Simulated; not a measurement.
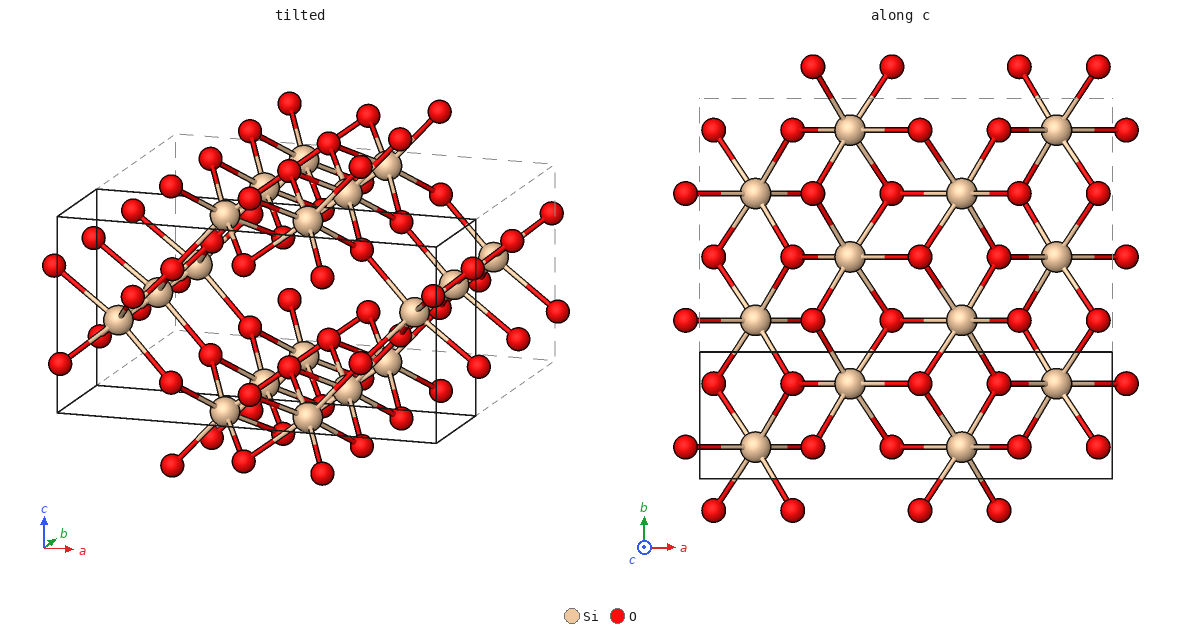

An orthographic ball-and-stick view of the structure, slightly off an axis and along the c axis. The conventional unit cell (solid box) is repeated to 1×3×1 cells. A few atoms beyond the faces are included.

SiO₂, space group Pnma (No. 62), a = 8.77 Å, b = 2.69 Å, c = 4.42 Å, α = 90.00°, β = 90.00°, γ = 90.00°.

All computed values are from DFT PBE, scalar-relativistic, plane waves, PAW. Settings: a kinetic-energy cutoff of 420 eV, a 4×8×6 grid in reciprocal space, Gaussian smearing of 0.02 eV, no spin polarisation.

### How large a gap does the method give, if there is one?

An insulator at this level, with a gap of 5.62 eV, direct.

### How far is the cell from zero pressure?

The computed pressure is 0.0 GPa, close to zero.

Starting structure: a structure type filled with these elements by a generator (whether the compound takes this form wasn't checked). Earlier steps of the study may have refined or changed the cell and positions. It was run through an electronic-structure code as a DFT input.

The PBE single point behind this (12 atoms in its input) needed 1.8 min (wall time) on one thread of Arm Neoverse V1, with a peak memory of 0.71 GiB. Command: `dft run input.yaml --threads 1 --pin off --max-ram 2560MiB --backend cpu --events-out ev --progress --plain --runs-dir out`. The host was shared, and the program was a development build.
